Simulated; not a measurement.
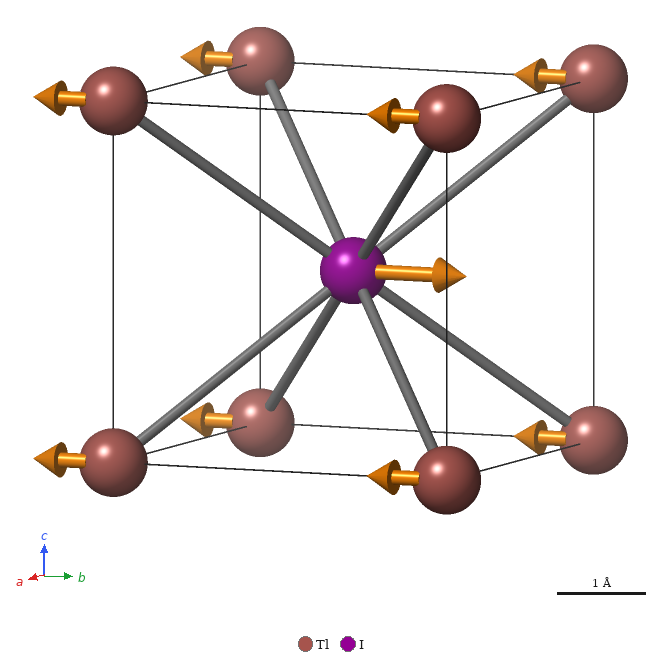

One vibrational mode of a crystal of TlI (a generated structure) at a fixed volume at the zone centre. Displacements are drawn as orange arrows; their common scale and sign are arbitrary. A ball-and-stick model of the cell of the calculation, seen slightly off an axis.

The calculation used DFT PBEsol, scalar-relativistic, plane waves, PAW. (plane-wave cutoff 420 eV; k-point mesh 8 × 8 × 8; occupations fixed; no spin polarisation)

Frequencies are those without the non-analytic (LO–TO) term.

Q: Describe the mode and give its frequency.

A: This is the T₁u mode (triply degenerate; one member of the set is drawn) at 29 cm⁻¹, the only optical level, infrared-active by symmetry. The I sublattice moves against the Tl sublattice, along b; the kinetic energy is shared as I 62 %, Tl 38 %. Its infrared intensity is 4.6 (D/Å)²/amu for the set. The value is the transverse one; the longitudinal partner lies at 83 cm⁻¹.

Timing: the PBEsol phonon run behind this took 2 min (wall time) on one thread of Arm Neoverse N1, with a peak memory of 0.64 GiB. The command was `dft run input.yaml --threads 1 --pin off --max-ram 1228MiB --backend cpu --events-out ev --progress --plain --runs-dir out`. The host was shared, and the program was a development build.
